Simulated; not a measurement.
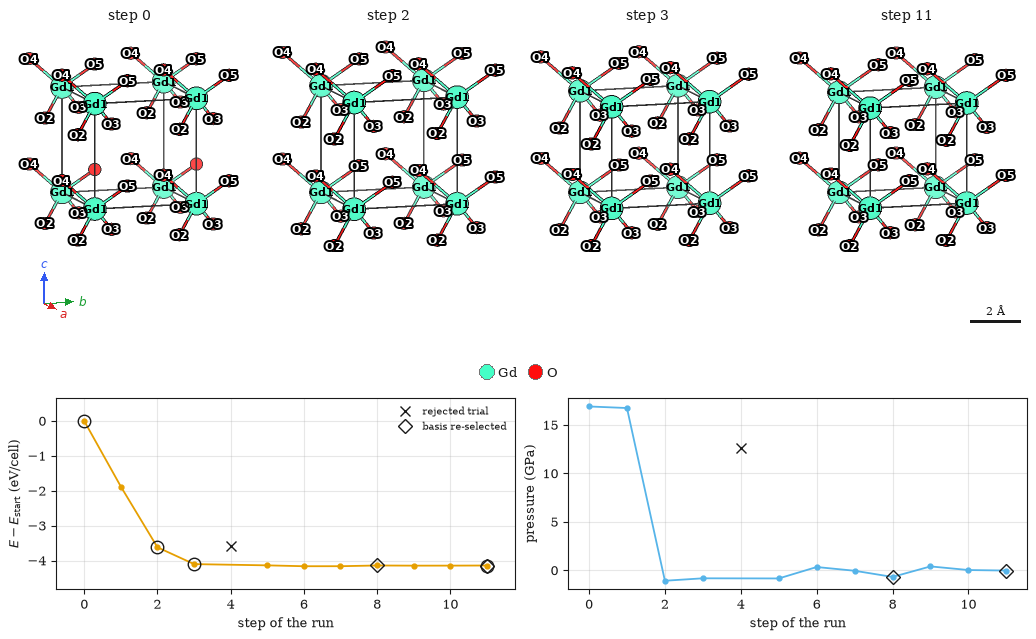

Frames of a relaxation of solid GdO$_{4}$ (a generated structure, set up in P-43m) (coarse preliminary run), marked on the history of the run. The picture is a ball-and-stick view of the cell of the calculation, seen slightly off an axis.

These are results of DFT PBE, scalar-relativistic, plane waves, PAW, not measurements.

The input:
```yaml
crystal:
  lattice:
    - [4.27742627, 0.0, 0.0]
    - [0.0, 4.27742627, 0.0]
    - [0.0, 0.0, 4.27742627]
  atoms:
    - { symbol: Gd, position: [0.0, 0.0, 0.0], spin: 7.0 }
    - { symbol: O, position: [0.24378108, 0.75621892, 0.75621892] }
    - { symbol: O, position: [0.75621892, 0.24378108, 0.75621892] }
    - { symbol: O, position: [0.75621892, 0.75621892, 0.24378108] }
    - { symbol: O, position: [0.24378108, 0.24378108, 0.24378108] }
basis:
  ecutwfc: 420
kpoints:
  mp_grid: { grid: [4, 4, 4] }
hamiltonian:
  xc: pbe
scf:
  occupations: { method: gaussian, width: 0.1 }
  lower_state_search: "off"
output:
  forces: true
  stress: true
  eigenvalues: true
  populations: true
magnetization:
  spin_polarized: true
relax:
  adjacent_minimum: "off"
  f_tol: 0.04
  max_steps: 70
  cell: { stress_tol: 0.4 }
```

Launched with:
```bash
dft run input.yaml --threads 1 --pin off --max-ram 2560MiB --backend cpu --events-out ev --progress --plain --runs-dir out
```

> Describe the path.

The energy falls by 4.141 eV per cell of the calculation in 8 accepted moves (11 points after the start). The largest force component goes from 2 to 0.00091 eV/Å. Pressure: 16.91 GPa at the start and −0.02 GPa at the end. The line search rejected the trial step at point 4 of the run, counted from 0. The SCF was repeated twice at an unchanged geometry on a basis and grid sized afresh for the cell, which shifted the energy by 20.7 meV per cell of the calculation at most. The largest moves relative to the cell, 0.46 Å, are those of O2, O3, O4 and O5. O4 goes along [−1 −1 1]. Gd stays in place. The volume changes by −14.3 %, with a = b = c 4.277 → 4.064 Å (−5.0 %). Among the contacts that change: Gd1–O2 1.806 → 2.175 Å. The space group stays P-43m (No. 215). The run may lie on a higher electronic state than the lowest, so the end point isn't shown to be the ground-state structure. Energy changes below include the shifts from bases selected anew. From step 0 to 2: O atoms move most (0.29 Å), volume +3.8 %, energy −3.619 eV per cell of the calculation. From step 2 to 3: O atoms move most (0.15 Å), volume −13.7 %, energy −0.482 eV per cell of the calculation. From step 3 to 11: O atoms move most (0.05 Å), volume −4.2 %, energy −40.0 meV per cell of the calculation.

| step | E − E(0), meV/atom | largest force component, eV/Å | pressure, GPa | volume, Å³/atom | note |
| --- | --- | --- | --- | --- | --- |
| 0 | 0.00 | 2.0165 | 16.91 | 15.652 |  |
| 1 | -375.66 | 2.0839 | 16.75 | 15.459 |  |
| 2 | -723.75 | 0.4095 | -1.07 | 16.242 |  |
| 3 | -820.12 | 0.2270 | -0.82 | 14.016 |  |
| 4 | -714.66 | 1.3774 | 12.66 | 11.992 | rejected |
| 5 | -827.27 | 0.1489 | -0.83 | 13.830 |  |
| 6 | -832.27 | 0.0509 | 0.35 | 13.442 |  |
| 7 | -832.12 | 0.0068 | -0.04 | 13.542 |  |
| 8 | -827.99 | 0.0068 | -0.68 | 13.542 | same geometry, new basis |
| 9 | -828.94 | 0.0191 | 0.41 | 13.371 |  |
| 10 | -828.80 | 0.0009 | 0.04 | 13.421 |  |
| 11 | -828.13 | 0.0009 | -0.02 | 13.421 | same geometry, new basis |

Timing: the PBE cell relaxation behind this (5 atoms in its input) took 1.7 min of wall time on one thread of Arm Neoverse V1, with a peak memory of 0.39 GiB. The host was shared, so the time is rough. The program was a development build.
